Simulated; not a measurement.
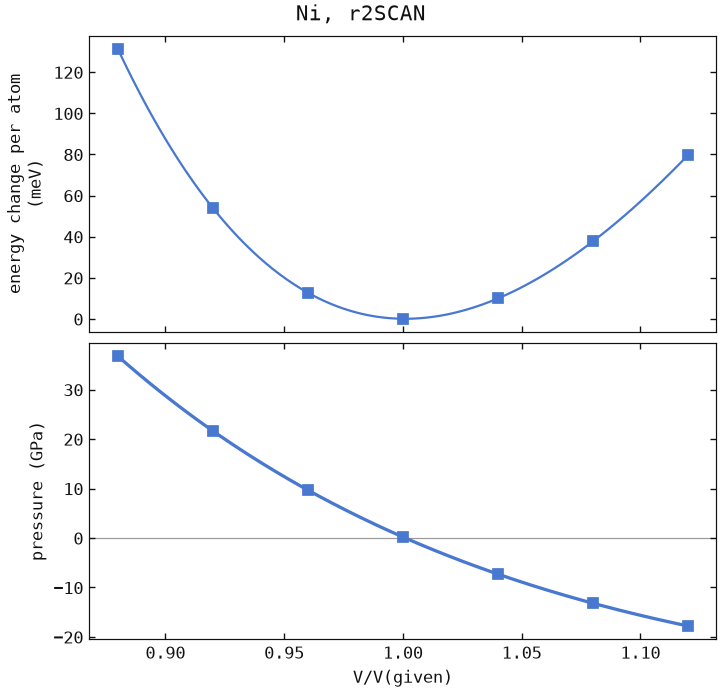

Plotted: energy change per atom and pressure against V/V(given) for Ni, space group P6/mmm (No. 191).

Cell as given: a = 3.936 Å, b = 3.936 Å, c = 2.395 Å, α = 90.00°, β = 90.00°, γ = 120.00°; 3 atoms.

Method: plane-wave DFT, scalar-relativistic PAW made under PBE with cores redone for the functional, no dispersion; the given relaxed cell is scaled uniformly, energy at zero smearing counts from the unscaled cell, pressure at the given Fermi-Dirac smearing is positive in compression. Level: r2SCAN, spin-polarised. The state reached is ferromagnetic.

```
       setting     value
   wave cutoff    500 eV
smearing width   0.05 eV
        k mesh  10×10×15
```

V(given) is 10.71 Å³/atom.

Tabulate the plotted points.

```tsv
V/V(given)	energy change per atom (meV)	pressure (GPa)
0.88	131	36.75
0.92	54	21.63
0.96	13	9.67
1.00	0	0.19
1.04	10	-7.31
1.08	38	-13.20
1.12	80	-17.80
```

Note: search for a lower magnetic state is off.

Time and hardware: 7 timed runs behind this (r2SCAN equation of state; inputs of 3 atoms) took 84 s to 2.3 min of wall time each (median 1.7 min), on one thread of Intel Xeon Platinum 8259CL (Skylake/Cascade Lake). The hosts were shared, and the program was a development build.
